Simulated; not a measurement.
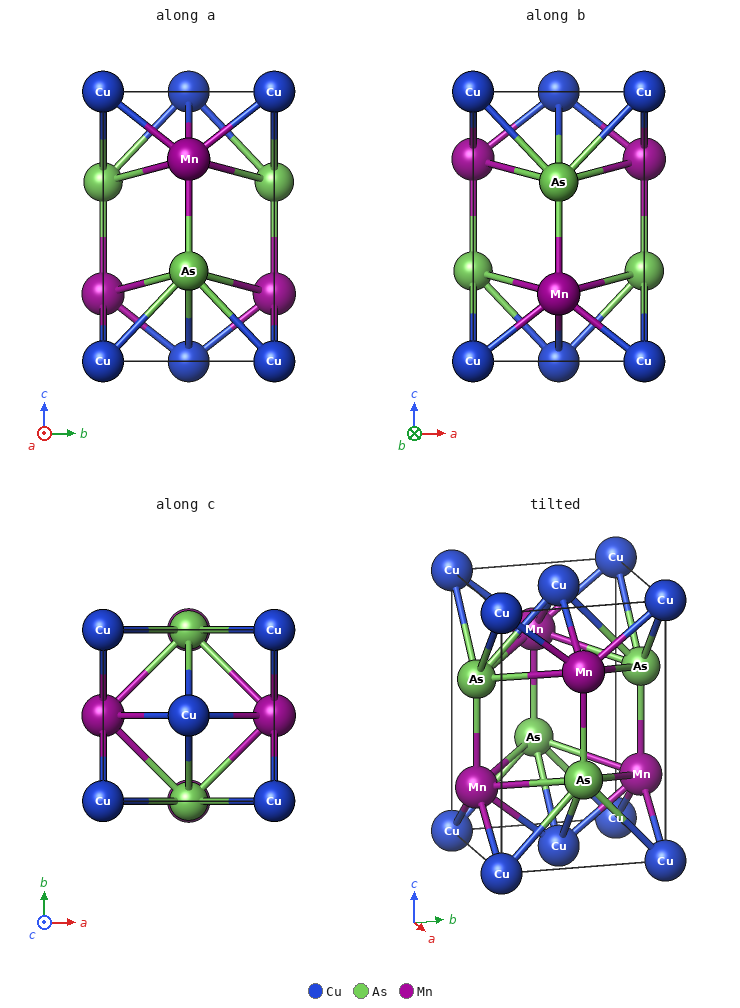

The figure gives a ball-and-stick picture of the atoms, viewed along the a axis, along the b axis, along the c axis and slightly off an axis. The outline marks the conventional unit cell.

Lattice parameters: a = 3.909 Å, b = 3.909 Å, c = 6.156 Å, α = 90.00°, β = 90.00°, γ = 90.00°.

Put the structure into a table of Wyckoff sites, with free fractional coordinates to two decimals.

Answer. Space group P4/nmm:1 (No. 129).
```tsv
atom	site	x	y	z
Cu	2a	0.00	0.00	0.00
As	2c	0.50	0.00	0.67
Mn	2c	0.50	0.00	0.25
```

About the cell: it is a generated cell, made by putting these elements into a known structure type (the compound may or may not exist in this form), and it is unrelaxed. It went into a calculation with the program.

At this level of theory the cell isn't at rest (force components up to 1.4 eV/Å), so its distances can differ from those at equilibrium, the more so the softer the solid.

Run time: the run behind this (6 atoms in its input) needed 79 s of wall time on 2 threads (processor not recorded). The program was a development build.
